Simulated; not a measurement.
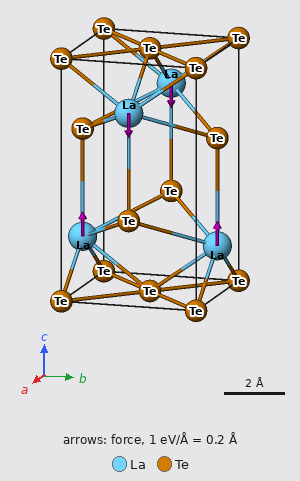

Starting geometry of solid LaTe2 (a generated structure, set up in P4/nmm) (coarse preliminary run) with the computed forces as purple arrows. Style: ball-and-stick. Shown: the cell of the calculation, slightly off an axis.

Theory: DFT PBEsol, scalar-relativistic, plane waves, PAW.

The input:
```yaml
crystal:
  lattice:
    - [4.7627179942, 0.0, 0.0]
    - [0.0, 4.7627179942, 0.0]
    - [0.0, 0.0, 8.3967529407]
  atoms:
    - { symbol: La, position: [0.5, 0.0, 0.2058] }
    - { symbol: La, position: [0.0, 0.5, 0.7942] }
    - { symbol: Te, position: [0.5, 0.0, 0.6497] }
    - { symbol: Te, position: [0.0, 0.5, 0.3503] }
    - { symbol: Te, position: [0.0, 0.0, 0.0] }
    - { symbol: Te, position: [0.5, 0.5, 0.0] }
basis:
  ecutwfc: 420
kpoints:
  mp_grid: { grid: [4, 4, 4] }
hamiltonian:
  xc: pbesol
scf:
  occupations: { method: gaussian, width: 0.1 }
output:
  forces: true
  stress: true
  eigenvalues: true
relax:
  adjacent_minimum: "off"
  f_tol: 0.05
  max_steps: 80
  cell: { stress_tol: 0.5 }
```

Launched with:
```bash
dft run input.yaml --threads 4 --pin off --max-ram 10240MiB --backend cpu --events-out ev --progress --plain --runs-dir out
```

What follows when this structure is relaxed?

It isn't relaxed: the largest force vector, on La atoms, is 4.35 eV/Å. The atoms end up moving mostly along the starting forces (cosine between the two patterns 0.99). The largest moves relative to the cell, 0.63 Å, are those of La1 and La2. La1 goes along +c. By element the largest moves are La 0.63 Å, Te 0.14 Å. The drawn cell changes as follows: a = b 4.763 → 4.480 Å (−5.9 %), c 8.397 → 9.149 Å (+9.0 %); the volume changes by −3.6 %. Some distances before and after: La1–Te3 3.727 → 3.287 Å, La1–Te5 2.942 → 3.367 Å, La1–Te4 3.580 → 3.276 Å, Te5–Te6 3.368 → 3.168 Å. Among the angles between lasting bonds that change: La1–Te4–La1 140.4° → 150.5°, La1–Te4–La2 109.8° → 104.8°, La1–Te4–La1 83.4° → 86.3°. The space group stays P4/nmm (No. 129). Over 6 accepted moves (7 points after the start) the energy falls by 3.171 eV per cell of the calculation. Largest force component: 4.3 eV/Å at the start, 0.0028 eV/Å at the end. The pressure goes from 5.58 to 0.01 GPa. The SCF was repeated once at an unchanged geometry on a basis and grid sized afresh for the cell, which shifted the energy by 0.1 meV per cell of the calculation at most. Cost: 12 s on 4 threads of AMD EPYC 9R45 96-Core Processor (Zen 5), on a shared host, peak memory 0.69 GiB.
